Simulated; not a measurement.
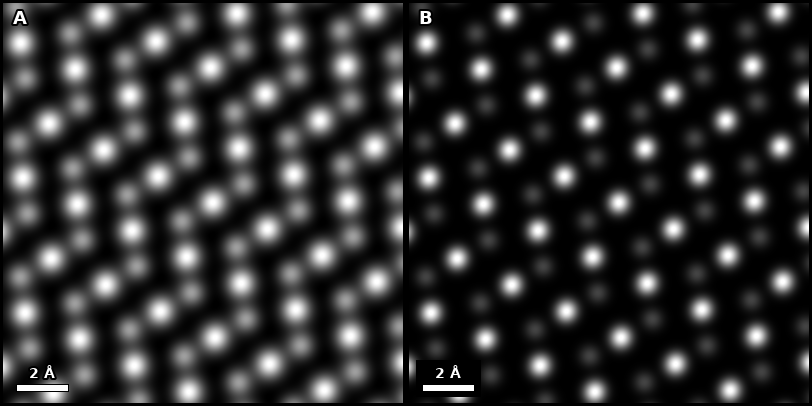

Two simulated images of the same area of V2O3 (R-3c, No. 167) along [210], with a probe of 0.68 Å. One is incoherent Z contrast (Z^1.7 per atom), the other the projected potential of neutral atoms blurred by the probe (iDPC-like, thin sample). Brightness is counted from the darkest point of the image. Atomic positions: the geometry relaxed with DFT, PAW plane waves, r2scan; the starting structure was generated, so it need not be a known form of this composition.

Which panel is which, and how can one tell?

B is the Z-contrast image and A the potential image. The columns of 3 O per repeat reach about 26 % of the brightest peak (2 V) in B but about 61 % in A, mainly since the potential grows much more slowly with atomic number.

The run behind this (10 atoms in its input) took 3.8 min (wall time) on 2 threads of Arm Neoverse N1, with a peak memory of 0.7 GiB. The host was shared, so the time is rough. The program was a development build.
